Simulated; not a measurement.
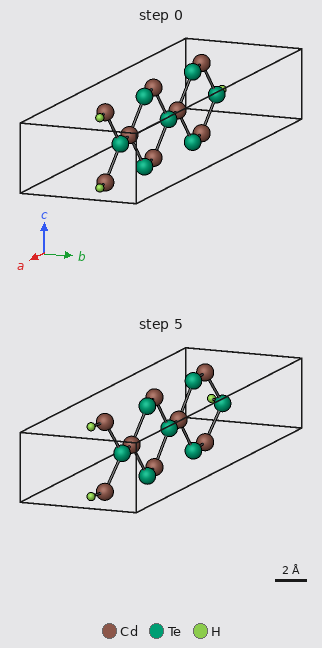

The structure of a wire of composition Cd5Te5H2 before (top) and after (bottom) a relaxation, at one scale.

A ball-and-stick model of the cell of the calculation, with the vacuum cut short, seen slightly off an axis.

Case: zigzag ribbon, 5 formula units a period, edges capped with H.

Computed with DFT PBE, scalar-relativistic, plane waves, PAW. (plane-wave cutoff 420 eV; k-point mesh 1 × 1 × 12; occupations gaussian; smearing width 0.05 eV; no spin polarisation; cell relaxed at fixed a, b, alpha, beta, gamma; force threshold 0.02 eV/Å; at most 45 steps)

> Describe what moved and what it gained.

The run was cut off at its time limit before it had confirmed the relaxation, so the last structure need not be the relaxed one. An H atom moves most relative to the layer's centre: 0.69 Å. By element the largest moves are H 0.69 Å, Te 0.41 Å, Cd 0.23 Å. Along the periodic axis the drawn cell goes c 4.717 → 4.689 Å (−0.6 %). Some distances before and after: Cd–Te 2.769 → 2.867 Å, Cd–Te 2.769 → 2.700 Å, Cd–Te 2.769 → 2.818 Å, H–Te 1.660 → 1.688 Å. Among the angles between lasting bonds that change: Cd–Te–H 116.8° → 101.7°, Te–Cd–Te 116.8° → 109.8°, Cd–Te–Cd 116.8° → 109.8°. The energy falls by 0.326 eV per cell of the calculation in 5 geometry steps. The largest force component goes from 0.55 to 0.21 eV/Å.

Run time: the PBE cell relaxation behind this (12 atoms in its input) was stopped at its time limit after 4.2 min of wall time on 4 threads of AMD EPYC 7R43 (Zen 3), with a peak memory of 3.4 GiB. Command: `dft run input.yaml --threads 4 --pin off --max-ram 11264MiB --backend cpu --events-out ev --progress --plain --runs-dir out`. The host was shared, and the program was a development build.
